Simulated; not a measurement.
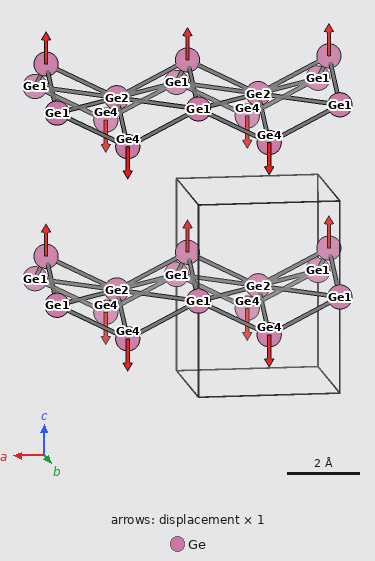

This is a relaxation of crystalline Ge (a generated structure, set up in P4/nmm) (coarse preliminary run). The starting structure is drawn; red arrows show the displacements (the part carried along by the change of the cell is left out), at their true length.

A ball-and-stick model of the cell of the calculation, repeated 2 × 1 × 2 with one cell outlined, seen from a free direction.

All numbers below come from DFT PBE, scalar-relativistic, plane waves, PAW. Settings: plane-wave cutoff 420 eV; k-point mesh 4 × 4 × 4; occupations gaussian; smearing width 0.1 eV; no spin polarisation; cell and atoms relaxed; force threshold 0.04 eV/Å; at most 70 steps.

What did the optimiser do to the structure, and how much energy did it gain?

Answer. After 12 accepted moves (13 points after the start) the energy has fallen by 1314 meV per atom. The largest force component goes from 6.6 to 0.0017 eV/Å. The pressure goes from 39.63 to −0.08 GPa. The SCF was repeated once at an unchanged geometry on a basis and grid sized afresh for the cell, which shifted the energy by 0.1 meV per atom at most. The largest moves relative to the cell, 0.94 Å, are those of Ge atoms. Cell: a = b 3.997 → 4.155 Å (+3.9 %), c 5.465 → 4.793 Å (−12.3 %). Volume −5.2 %. Some distances before and after: Ge–Ge 2.241 → 2.767 Å, Ge–Ge 2.826 → 2.938 Å. Among the angles between lasting bonds that change: Ge–Ge–Ge 126.2° → 97.3°, Ge–Ge–Ge 78.2° → 64.1°. The space group stays P4/nmm (No. 129). Cost: 24 s on 1 thread of Intel(R) Xeon(R) 6975P-C (Granite Rapids), with other jobs on the host, peak memory 0.43 GiB.

Limits of the set-up: the k-point mesh may be coarse for a cell with partly filled bands.
